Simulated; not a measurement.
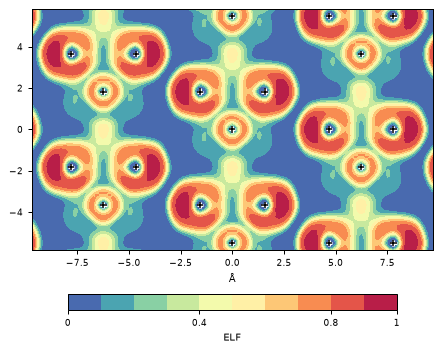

The ELF on a plane through atoms (crosses mark nuclei in the plane).

The calculation used DFT, r2SCAN, plane waves, PAW.

Candidates:
A. CdO, a = 5.07 Å, b = 5.07 Å, c = 5.07 Å, α = 90.00°, β = 90.00°, γ = 90.00°. Space group F-43m; started from the zincblende prototype, which need not be the ambient phase.
B. Cu2Se, a = 5.77 Å, b = 5.77 Å, c = 5.77 Å, α = 90.00°, β = 90.00°, γ = 90.00°. Space group Fm-3m; started from the antifluorite prototype, which need not be the ambient phase; computed without spin polarisation.
C. WS2, a = 3.17 Å, b = 3.17 Å, c = 18.71 Å, α = 90.00°, β = 90.00°, γ = 120.00°. Space group R3m; started from the 3R (MoS2) bulk prototype, which need not be the ambient phase.

Question: Which system is this?

Answer: Candidate C: WS2 on the (110) plane of the conventional cell, which holds W and S. W–S (2.41 Å): the ELF peaks at about 0.85 in the valence shell of S, 0.8 Å from its nucleus, and is about 0.50 at the midpoint.

Run times: 3 timed runs behind this (r2SCAN single point; inputs of 2 to 3 atoms) took 2.5 to 6.9 s of wall time each, on 2 to 4 threads of various AMD EPYC, Arm Neoverse and Intel Xeon processors. The hosts were shared, so the times are rough. The program was a development build.
